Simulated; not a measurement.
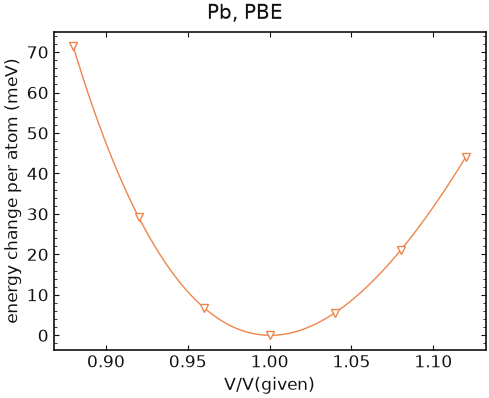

The plot gives the computed energy change per atom against V/V(given) for Pb, space group P6/mmm (No. 191).

Structure:
```xyz
3
Lattice="5.6953 0.0000 0.0000 -2.8477 4.9323 0.0000 0.0000 0.0000 3.4418" Properties=species:S:1:pos:R:3 pbc="T T T"
Pb    0.0000    0.0000    0.0000
Pb    0.0000    3.2882    1.7209
Pb    2.8477    1.6441    1.7209
```

Method: plane-wave DFT, scalar-relativistic PAW made under PBE with cores redone for the functional, no dispersion; the given relaxed cell is scaled uniformly, energy at zero smearing counts from the unscaled cell, pressure at the given Fermi-Dirac smearing is positive in compression. Level: PBE, no spin polarisation.

wave cutoff 420 eV; smearing width 0.1 eV; k mesh 7×7×10.

V(given) is 32.23 Å³/atom.

From this curve and the settings, what does the calculation give for the pressure at the same points?

The pressure falls from 6.72 GPa at V/V(given) 0.88 to −3.27 GPa at 1.12, and changes sign near 1.00.

```csv
V/V(given),pressure (GPa)
0.88,6.72
0.92,3.96
0.96,1.78
1.00,0.05
1.04,-1.32
1.08,-2.40
1.12,-3.27
```

Timing: 7 timed runs behind this (PBE equation of state; inputs of 3 atoms) took 7.6 to 13 s of wall time each (median 9 s), on one thread (processor not recorded). The program was a development build.
